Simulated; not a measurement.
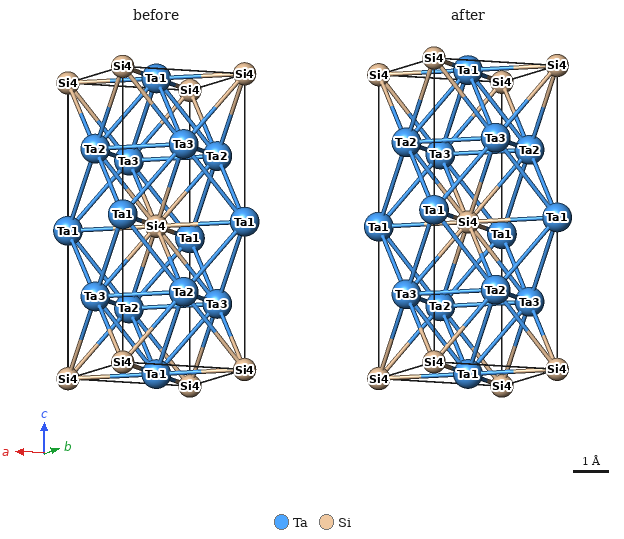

The structure of a crystal of Ta$_{3}$Si (built on the TiAl3 (D0_22)_139 type) (coarse preliminary run) before (left) and after (right) a relaxation, at one scale.

A ball-and-stick model of the conventional cell (2 times the calculation's cell), seen from a free direction. Lengths and directions refer to the drawn axes.

Case: TiAl3 (D0_22) type (I4/mmm, No. 139).

Computed with DFT PBE, scalar-relativistic, plane waves, PAW. Settings: plane-wave cutoff 420 eV; k-point mesh 6 × 6 × 6; occupations gaussian; smearing width 0.1 eV; no spin polarisation; cell and atoms relaxed; force threshold 0.04 eV/Å; at most 70 steps.

**Describe what moved and what it gained.**

The atoms keep their places relative to the cell (all moves are under 0.005 Å). Cell: a = b 3.879 → 3.918 Å (+1.0 %), c 8.665 → 8.905 Å (+2.8 %). Volume +4.8 %. Among the contacts that change: Ta1–Ta2 2.908 → 2.965 Å, Ta2–Si4 2.908 → 2.965 Å, Ta1–Si4 2.743 → 2.770 Å, Ta2–Ta3 2.743 → 2.770 Å. The space group stays I4/mmm (No. 139). Over 2 accepted moves (4 points after the start) the energy falls by 25.9 meV per atom. All forces vanish by symmetry, so only the cell relaxes. Pressure: 10.04 GPa at the start and −0.06 GPa at the end. The line search rejected the trial step at point 1 of the run, counted from 0. The SCF was repeated once at an unchanged geometry on a basis and grid sized afresh for the cell, which shifted the energy by 0.4 meV per atom at most. The run took of the order of 13 core-seconds on a shared host.
